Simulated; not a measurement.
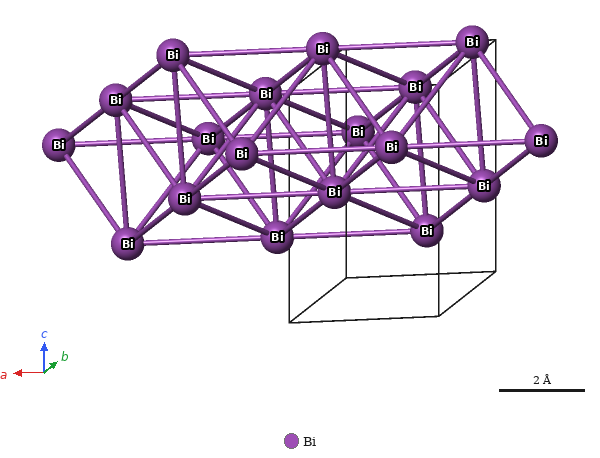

Fig. 1: The starting structure (ball-and-stick view of the cell of the calculation, repeated 3 × 3 × 1, seen at an oblique angle). An atom can appear more than once, as a periodic image.

## Geometry relaxation, with input and output: Bi (part 1 of 3)

The run: geometry relaxation of Bi (P6₃/mmc, 2 atoms in the cell). Method and program: DFT, PBE, plane waves, PAW, no spin polarisation.

The structure was built on a prototype by a generator; it need not be a known phase. Some settings of this run were made unusual or wrong on purpose.

**Input**
```yaml
crystal:
  lattice:
    - [3.5730967501, 0.0, 0.0]
    - [-1.786548375, 3.0943925557, 0.0]
    - [0.0, 0.0, 5.7884167351]
  atoms:
    - { symbol: Bi, position: [0.3333333333, 0.6666666667, 0.25] }
    - { symbol: Bi, position: [0.6666666667, 0.3333333333, 0.75] }
kpoints:
  mp_grid: { grid: [14, 14, 8] }
scf:
  occupations: { method: fixed }
  max_iter: 75
hamiltonian:
  xc: pbe
  pseudopotentials: { kind: paw }
output:
  forces: true
  stress: true
relax:
  f_tol: 0.005
  max_steps: 40
  cell: {}
```

Hardware: 2 threads of Intel Xeon (Sapphire Rapids), 32 GiB of memory available, shared host.

Command:
```bash
dft run input.yaml --threads 2 --pin off --max-ram 4096MiB --backend cpu --events-out ev --progress --plain --runs-dir out
```

**The program's output**
```
The last accepted step is kept in [file] (removed where the run ends without a failure and the disk answers)
Engine: dft, x86_64-unknown-linux-gnu
Pseudopotentials: kind: paw
Pseudopotential: Bi, paw, valence charge 15, recommended cutoff 420 eV (normal), Bi.paw
Functional definition: PBE
  parameter kappa = 0.804
  parameter beta = 0.06672455060314922
  exchange = pbe_x(kappa = kappa, mu = beta*pi^2/3)
  correlation = pbe_c(beta = beta)
Crystal: 2 atoms, lattice volume = 64.000 Å³
Basis set: ecut = 420 eV, 1237 PW (Γ), exchange–correlation on 48×48×80 points (8 copies of the dense FFT grid, shifted against one another)
Bands: 19, of which v1, the nominal top of the filled ones, is band 15 counted from 1 (14 counted from 0)
Symmetry: 24 space group operations
Space group: P63/mmc (ITA 194), of the structure as read, at distance tolerance 4.0e-5 Å
k-points: 120 of 1568
Non-local potential: Bi, projectors of the file, l = 0: 2, l = 1: 2, l = 2: 2, l = 3: 2
PAW form: soft (Blöchl's): semilocal exchange-correlation on the pseudo side does not see the compensation charge
PAW one-centre angular grid: Bi, 590 points (default); XC on 64 Gauss nodes
Initial density: superposition of atomic densities (neutral atoms: chi_scale 0, normalization atom), corrected by the library's trained network
Initial wavefunctions: pseudopotential atomic-orbital guess
Functional: x = pbe(κ = 0.804, μ = 0.2195149727645171), c = pbe(β = 0.06672455060314922)
SCF iter   1: F=—  HF=-24791.390480 eV  |F-HF|=—  |Δ(HF+E_count)|=         —  Δρ=2.94e-3  dr2=7.99e-3  ethr=1.77e-3  ⟨swp⟩=3.9  Hψ=8716  notcnv=0  defer=189
preconditioner: auto → Resta (q_TF=auto, 2.405 Å⁻¹)  ε∞=4.3  [insulator: Δε(μ)=0.000 eV  Ē_g=6.287 eV  n_scr=22 (ndim 8)  ℏωp=11.4 eV  f_vac=0.000  ε∞_Penn≈4.3]
SCF iter   2: F=—  HF=-24791.387788 eV  |F-HF|=—  |Δ(HF+E_count)|=   2.69e-3  Δρ=1.88e-3  dr2=2.46e-3  ethr=2.66e-5  ⟨swp⟩=2.2  Hψ=5214  notcnv=0  defer=212
SCF iter   3: F=—  HF=-24791.387605 eV  |F-HF|=—  |Δ(HF+E_count)|=   1.83e-4  Δρ=4.13e-4  dr2=1.67e-4  ethr=8.22e-6  ⟨swp⟩=2.8  Hψ=3113  notcnv=0  defer=213
SCF iter   4: F=—  HF=-24791.387580 eV  |F-HF|=—  |Δ(HF+E_count)|=   2.55e-5  Δρ=1.14e-4  dr2=4.06e-6  ethr=5.58e-7  ⟨swp⟩=2.4  Hψ=4000  notcnv=0  defer=158
SCF iter   5: F=—  HF=-24791.387586 eV  |F-HF|=—  |Δ(HF+E_count)|=   6.60e-6  Δρ=1.91e-5  dr2=1.39e-7  ethr=1.35e-8  ⟨swp⟩=2.0  Hψ=4052  notcnv=0  defer=39
SCF iter   6: F=-24791.387586 eV  HF=-24791.387586 eV  |F-HF|=1.54e-9  |Δ(HF+E_count)|=   8.49e-8  Δρ=2.92e-6  dr2=5.32e-9  ethr=3.33e-10  ⟨swp⟩=4.0  Hψ=7958  notcnv=0
SCF 1 converged in 6 iterations: F = -24791.387586 eV  dr2 = 5.32e-9
  greatest PAW one-centre occupation: 0.988 electrons in one spin orbital (limit 2), on the Bi atom at site 1 (counted from 0), in its partial waves of l = 2
relax step   1: F+E_penalty+E_count = -24791.38758630 eV  Δ(F+E_penalty+E_count) = +0.000e0 eV  max|allowed force component| = 1.156e-17 eV/Å  Δτ_max = 0.0000 Å  P = +5.094 GPa  Ω = 64.000 Å³  (6 SCF iters, dr2 threshold 1.00e-7 eV, accepted)
Crystal: 2 atoms, lattice volume = 70.752 Å³
Basis set: ecut = 420 eV, 1411 PW (Γ), exchange–correlation on 48×48×80 points (8 copies of the dense FFT grid, shifted against one another)
Initial density: handed on by an earlier stage of this run
Initial wavefunctions: those handed on with the density
iter 1 solved again at ethr=3.66e-6 eV; its pass at ethr=3.10e-3 eV (dr2=1.10e-3 eV) is discarded
SCF iter   1: F=—  HF=-24791.520511 eV  |F-HF|=—  |Δ(HF+E_count)|=         —  Δρ=1.18e-3  dr2=9.83e-4  ethr=3.66e-6  ⟨swp⟩=2.5  Hψ=15720  notcnv=0  defer=214
preconditioner: auto → Resta (q_TF=auto, 2.365 Å⁻¹)  ε∞=4.5  [insulator: Δε(μ)=0.000 eV  Ē_g=5.816 eV  n_scr=22 (ndim 8)  ℏωp=10.8 eV  f_vac=0.000  ε∞_Penn≈4.5]
SCF iter   2: F=—  HF=-24791.520386 eV  |F-HF|=—  |Δ(HF+E_count)|=   1.26e-4  Δρ=7.58e-4  dr2=4.05e-4  ethr=3.28e-6  ⟨swp⟩=1.0  Hψ=2280  notcnv=0  defer=196
SCF iter   3: F=—  HF=-24791.520374 eV  |F-HF|=—  |Δ(HF+E_count)|=   1.12e-5  Δρ=1.06e-4  dr2=8.79e-6  ethr=1.35e-6  ⟨swp⟩=2.0  Hψ=2524  notcnv=0  defer=159
SCF iter   4: F=—  HF=-24791.520355 eV  |F-HF|=—  |Δ(HF+E_count)|=   1.90e-5  Δρ=3.01e-5  dr2=5.90e-7  ethr=2.93e-8  ⟨swp⟩=3.0  Hψ=4117  notcnv=0  defer=101
SCF iter   5: F=-24791.520356 eV  HF=-24791.520356 eV  |F-HF|=2.20e-8  |Δ(HF+E_count)|=   4.71e-7  Δρ=5.90e-6  dr2=2.67e-8  ethr=6.67e-10  ⟨swp⟩=5.0  Hψ=8712  notcnv=0
SCF 2 converged in 5 iterations: F = -24791.520356 eV  dr2 = 2.67e-8
relax step   2: F+E_penalty+E_count = -24791.52035598 eV  Δ(F+E_penalty+E_count) = -1.328e-1 eV  max|allowed force component| = 5.551e-17 eV/Å  Δτ_max = 0.0000 Å  P = -0.228 GPa  Ω = 70.752 Å³  energy of the carried Pulay correction = -1.278e-3 eV  (5 SCF iters, dr2 threshold 2.00e-7 eV, accepted)
Crystal: 2 atoms, lattice volume = 71.050 Å³
Basis set: ecut = 420 eV, 1387 PW (Γ), exchange–correlation on 48×48×80 points (8 copies of the dense FFT grid, shifted against one another)
iter 1 solved again at ethr=8.71e-7 eV; its pass at ethr=3.10e-3 eV (dr2=2.61e-4 eV) is discarded
SCF iter   1: F=—  HF=-24791.565336 eV  |F-HF|=—  |Δ(HF+E_count)|=         —  Δρ=6.10e-4  dr2=2.25e-4  ethr=8.71e-7  ⟨swp⟩=3.1  Hψ=14959  notcnv=0  defer=211
preconditioner: auto → Resta (q_TF=auto, 2.363 Å⁻¹)  ε∞=4.8  [insulator: Δε(μ)=0.000 eV  Ē_g=5.525 eV  n_scr=22 (ndim 8)  ℏωp=10.8 eV  f_vac=0.000  ε∞_Penn≈4.8]
SCF iter   2: F=—  HF=-24791.565396 eV  |F-HF|=—  |Δ(HF+E_count)|=   5.98e-5  Δρ=3.94e-4  dr2=9.32e-5  ethr=7.50e-7  ⟨swp⟩=1.0  Hψ=2280  notcnv=0  defer=192
SCF iter   3: F=—  HF=-24791.565413 eV  |F-HF|=—  |Δ(HF+E_count)|=   1.71e-5  Δρ=4.62e-5  dr2=1.36e-6  ethr=3.11e-7  ⟨swp⟩=2.0  Hψ=2872  notcnv=0  defer=125
SCF iter   4: F=-24791.565413 eV  HF=-24791.565413 eV  |F-HF|=5.70e-8  |Δ(HF+E_count)|=   2.03e-7  Δρ=1.74e-5  dr2=1.67e-7  ethr=6.67e-10  ⟨swp⟩=5.0  Hψ=8836  notcnv=0
SCF 3 converged in 4 iterations: F = -24791.565413 eV  dr2 = 1.67e-7
relax step   3: F+E_penalty+E_count = -24791.56541319 eV  Δ(F+E_penalty+E_count) = -4.506e-2 eV  max|allowed force component| = 9.714e-17 eV/Å  Δτ_max = 0.0000 Å  P = -0.658 GPa  Ω = 71.050 Å³  energy of the carried Pulay correction = -1.326e-3 eV  (4 SCF iters, dr2 threshold 2.00e-7 eV, accepted)
Crystal: 2 atoms, lattice volume = 70.377 Å³
Basis set: ecut = 420 eV, 1399 PW (Γ), exchange–correlation on 48×48×80 points (8 copies of the dense FFT grid, shifted against one another)
iter 1 solved again at ethr=4.85e-6 eV; its pass at ethr=3.10e-3 eV (dr2=1.45e-3 eV) is discarded
SCF iter   1: F=—  HF=-24791.687548 eV  |F-HF|=—  |Δ(HF+E_count)|=         —  Δρ=1.37e-3  dr2=1.47e-3  ethr=4.85e-6  ⟨swp⟩=2.1  Hψ=15188  notcnv=0  defer=218
preconditioner: auto → Resta (q_TF=auto, 2.367 Å⁻¹)  ε∞=5.1  [insulator: Δε(μ)=0.000 eV  Ē_g=5.323 eV  n_scr=22 (ndim 8)  ℏωp=10.8 eV  f_vac=0.000  ε∞_Penn≈5.1]
SCF iter   2: F=—  HF=-24791.687770 eV  |F-HF|=—  |Δ(HF+E_count)|=   2.23e-4  Δρ=9.00e-4  dr2=6.66e-4  ethr=4.85e-6  ⟨swp⟩=1.0  Hψ=2280  notcnv=0  defer=208
SCF iter   3: F=—  HF=-24791.687976 eV  |F-HF|=—  |Δ(HF+E_count)|=   2.06e-4  Δρ=8.16e-5  dr2=5.06e-6  ethr=2.22e-6  ⟨swp⟩=2.0  Hψ=3145  notcnv=0  defer=215
SCF iter   4: F=—  HF=-24791.687941 eV  |F-HF|=—  |Δ(HF+E_count)|=   3.50e-5  Δρ=3.55e-5  dr2=9.05e-7  ethr=1.69e-8  ⟨swp⟩=2.5  Hψ=3539  notcnv=0  defer=98
SCF iter   5: F=-24791.687942 eV  HF=-24791.687942 eV  |F-HF|=7.31e-9  |Δ(HF+E_count)|=   4.83e-7  Δρ=5.11e-6  dr2=1.81e-8  ethr=6.67e-10  ⟨swp⟩=5.0  Hψ=8716  notcnv=0
SCF 4 converged in 5 iterations: F = -24791.687942 eV  dr2 = 1.81e-8
relax step   4: F+E_penalty+E_count = -24791.68794162 eV  Δ(F+E_penalty+E_count) = -1.225e-1 eV  max|allowed force component| = 7.633e-17 eV/Å  Δτ_max = 0.0000 Å  P = -0.535 GPa  Ω = 70.377 Å³  energy of the carried Pulay correction = -1.195e-3 eV  (5 SCF iters, dr2 threshold 2.00e-7 eV, accepted)
Crystal: 2 atoms, lattice volume = 68.930 Å³
Basis set: ecut = 420 eV, 1373 PW (Γ), exchange–correlation on 48×48×80 points (8 copies of the dense FFT grid, shifted against one another)
iter 1 solved again at ethr=1.00e-5 eV; its pass at ethr=3.10e-3 eV (dr2=3.00e-3 eV) is discarded
SCF iter   1: F=—  HF=-24791.893112 eV  |F-HF|=—  |Δ(HF+E_count)|=         —  Δρ=1.94e-3  dr2=3.05e-3  ethr=1.00e-5  ⟨swp⟩=2.1  Hψ=13890  notcnv=0  defer=218
preconditioner: auto → Resta (q_TF=auto, 2.375 Å⁻¹)  ε∞=4.1  [insulator: Δε(μ)=0.000 eV  Ē_g=7.782 eV  n_scr=20 (ndim 8)  ℏωp=13.6 eV  f_vac=0.000  ε∞_Penn≈4.1]
SCF iter   2: F=—  HF=-24791.893448 eV  |F-HF|=—  |Δ(HF+E_count)|=   3.36e-4  Δρ=1.26e-3  dr2=1.36e-3  ethr=1.00e-5  ⟨swp⟩=1.0  Hψ=2284  notcnv=0  defer=216
SCF iter   3: F=—  HF=-24791.893773 eV  |F-HF|=—  |Δ(HF+E_count)|=   3.25e-4  Δρ=1.04e-4  dr2=8.16e-6  ethr=4.53e-6  ⟨swp⟩=2.0  Hψ=3144  notcnv=0  defer=215
SCF iter   4: F=—  HF=-24791.893735 eV  |F-HF|=—  |Δ(HF+E_count)|=   3.81e-5  Δρ=4.08e-5  dr2=1.20e-6  ethr=2.72e-8  ⟨swp⟩=2.5  Hψ=3476  notcnv=0  defer=71
SCF iter   5: F=-24791.893736 eV  HF=-24791.893736 eV  |F-HF|=1.97e-8  |Δ(HF+E_count)|=   9.73e-7  Δρ=5.67e-6  dr2=2.17e-8  ethr=6.67e-10  ⟨swp⟩=5.0  Hψ=8823  notcnv=0
SCF 5 converged in 5 iterations: F = -24791.893736 eV  dr2 = 2.17e-8
relax step   5: F+E_penalty+E_count = -24791.89373561 eV  Δ(F+E_penalty+E_count) = -2.058e-1 eV  max|allowed force component| = 7.401e-17 eV/Å  Δτ_max = 0.0000 Å  P = +0.103 GPa  Ω = 68.930 Å³  energy of the carried Pulay correction = -9.205e-4 eV  (5 SCF iters, dr2 threshold 2.00e-7 eV, accepted)
Crystal: 2 atoms, lattice volume = 67.450 Å³
Basis set: ecut = 420 eV, 1325 PW (Γ), exchange–correlation on 48×48×80 points (8 copies of the dense FFT grid, shifted against one another)
iter 1 solved again at ethr=9.62e-6 eV; its pass at ethr=3.10e-3 eV (dr2=2.89e-3 eV) is discarded
SCF iter   1: F=—  HF=-24792.189762 eV  |F-HF|=—  |Δ(HF+E_count)|=         —  Δρ=1.84e-3  dr2=2.93e-3  ethr=9.62e-6  ⟨swp⟩=2.1  Hψ=14702  notcnv=0  defer=217
preconditioner: auto → Resta (q_TF=auto, 2.384 Å⁻¹)  ε∞=3.9  [insulator: Δε(μ)=0.000 eV  Ē_g=8.288 eV  n_scr=20 (ndim 8)  ℏωp=14.1 eV  f_vac=0.000  ε∞_Penn≈3.9]
SCF iter   2: F=—  HF=-24792.189898 eV  |F-HF|=—  |Δ(HF+E_count)|=   1.36e-4  Δρ=1.19e-3  dr2=1.28e-3  ethr=9.62e-6  ⟨swp⟩=1.0  Hψ=2280  notcnv=0  defer=215
SCF iter   3: F=—  HF=-24792.190070 eV  |F-HF|=—  |Δ(HF+E_count)|=   1.71e-4  Δρ=1.06e-4  dr2=8.90e-6  ethr=4.27e-6  ⟨swp⟩=2.0  Hψ=3140  notcnv=0  defer=215
SCF iter   4: F=—  HF=-24792.190043 eV  |F-HF|=—  |Δ(HF+E_count)|=   2.63e-5  Δρ=3.09e-5  dr2=5.93e-7  ethr=2.97e-8  ⟨swp⟩=2.0  Hψ=2926  notcnv=0  defer=121
SCF iter   5: F=-24792.190044 eV  HF=-24792.190044 eV  |F-HF|=8.09e-9  |Δ(HF+E_count)|=   5.92e-7  Δρ=5.35e-6  dr2=1.67e-8  ethr=6.67e-10  ⟨swp⟩=5.0  Hψ=8810  notcnv=0
SCF 6 converged in 5 iterations: F = -24792.190044 eV  dr2 = 1.67e-8
relax step   6: F+E_penalty+E_count = -24792.19004393 eV  Δ(F+E_penalty+E_count) = -2.963e-1 eV  max|allowed force component| = 5.320e-17 eV/Å  Δτ_max = 0.0000 Å  P = +1.058 GPa  Ω = 67.450 Å³  energy of the carried Pulay correction = -6.343e-4 eV  (5 SCF iters, dr2 threshold 2.00e-7 eV, accepted)
Crystal: 2 atoms, lattice volume = 66.114 Å³
Basis set: ecut = 420 eV, 1299 PW (Γ), exchange–correlation on 48×48×80 points (8 copies of the dense FFT grid, shifted against one another)
iter 1 solved again at ethr=7.18e-6 eV; its pass at ethr=3.10e-3 eV (dr2=2.16e-3 eV) is discarded
SCF iter   1: F=—  HF=-24792.425694 eV  |F-HF|=—  |Δ(HF+E_count)|=         —  Δρ=1.52e-3  dr2=2.25e-3  ethr=7.18e-6  ⟨swp⟩=2.0  Hψ=15084  notcnv=0  defer=217
preconditioner: auto → Resta (q_TF=auto, 2.392 Å⁻¹)  ε∞=2.5  [insulator: Δε(μ)=0.000 eV  Ē_g=20.125 eV  n_scr=20 (ndim 8)  ℏωp=25.0 eV  f_vac=0.000  ε∞_Penn≈2.5]
SCF iter   2: F=—  HF=-24792.425409 eV  |F-HF|=—  |Δ(HF+E_count)|=   2.85e-4  Δρ=8.80e-4  dr2=7.72e-4  ethr=7.18e-6  ⟨swp⟩=1.1  Hψ=2309  notcnv=0  defer=221
SCF iter   3: F=—  HF=-24792.425310 eV  |F-HF|=—  |Δ(HF+E_count)|=   9.94e-5  Δρ=9.55e-5  dr2=7.85e-6  ethr=2.57e-6  ⟨swp⟩=2.1  Hψ=3065  notcnv=0  defer=216
SCF iter   4: F=—  HF=-24792.425299 eV  |F-HF|=—  |Δ(HF+E_count)|=   1.12e-5  Δρ=2.78e-5  dr2=3.98e-7  ethr=2.62e-8  ⟨swp⟩=2.3  Hψ=3918  notcnv=0  defer=121
SCF iter   5: F=-24792.425299 eV  HF=-24792.425298 eV  |F-HF|=4.17e-8  |Δ(HF+E_count)|=   1.95e-8  Δρ=7.35e-6  dr2=2.41e-8  ethr=1.00e-12  ⟨swp⟩=8.5  Hψ=15988  notcnv=0
SCF 7 converged in 5 iterations: F = -24792.425299 eV  dr2 = 2.41e-8
relax step   7: F+E_penalty+E_count = -24792.42529854 eV  Δ(F+E_penalty+E_count) = -2.353e-1 eV  max|allowed force component| = 2.197e-17 eV/Å  Δτ_max = 0.0000 Å  P = +2.530 GPa  Ω = 66.114 Å³  energy of the carried Pulay correction = -3.697e-4 eV  (5 SCF iters, dr2 threshold 2.00e-7 eV, accepted)
Crystal: 2 atoms, lattice volume = 67.790 Å³
Basis set: ecut = 420 eV, 1317 PW (Γ), exchange–correlation on 48×48×80 points (8 copies of the dense FFT grid, shifted against one another)
iter 1 solved again at ethr=3.03e-6 eV; its pass at ethr=3.10e-3 eV (dr2=9.10e-4 eV) is discarded
```

Timing: the run behind this (2 atoms in its input) took 34 s of wall time on 2 threads of Intel Xeon Platinum 8488C (Sapphire Rapids). The machine was shared with other jobs. The program was a development build.
